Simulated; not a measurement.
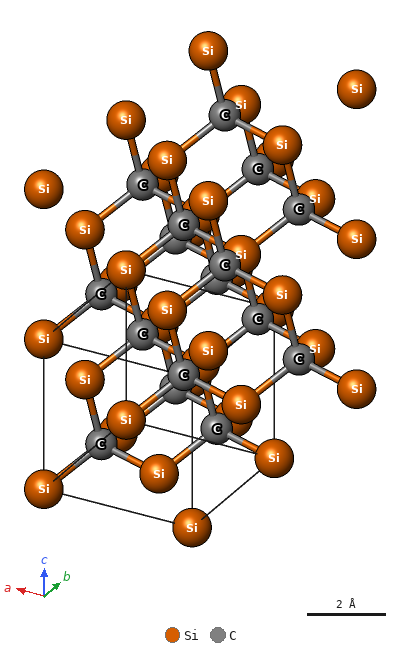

This is solid SiC (built on the zincblende type) at its r2SCAN-relaxed geometry. Style: ball-and-stick. Shown: the conventional cell (4 times the calculation's cell), repeated 1 × 2 × 2 with one cell outlined, from a free direction. Lengths and directions refer to the drawn axes.

Computed with an electronic-structure code, DFT, r2SCAN, plane waves, PAW. Settings: plane-wave cutoff 500 eV; k-point mesh 10 × 10 × 10; occupations fixed; no spin polarisation.

The variant: The cell is strained by +0.3 % along b and −0.5 % across it (volume −0.7 %). The atoms and the free axis were relaxed with r2SCAN under that strain, and this is a single point on that geometry.

> Predict the response.

The energy changes by less than 1 meV per atom. Pressure: 0.0 GPa before, 1.6 GPa after. The principal stresses (compression positive) are 0.0 GPa along b and 2.4 GPa across it. All forces vanish by symmetry. Among the bonded contacts that change: C–Si 1.886 → 1.882 Å. The space group (tolerance 0.01 Å) goes from F-43m (No. 216) to I-4m2 (No. 119).

Of two timed runs behind this (r2SCAN single point; inputs of 2 atoms), the shorter took 2.2 s of wall time and the longer 3.2 s, on 2 threads of Arm Neoverse V1. Launch command: `dft run input.yaml --threads 2 --pin off --max-ram 2211MiB --backend cpu --events-out ev --progress --plain --runs-dir out`. The hosts were shared, and the program was a development build.
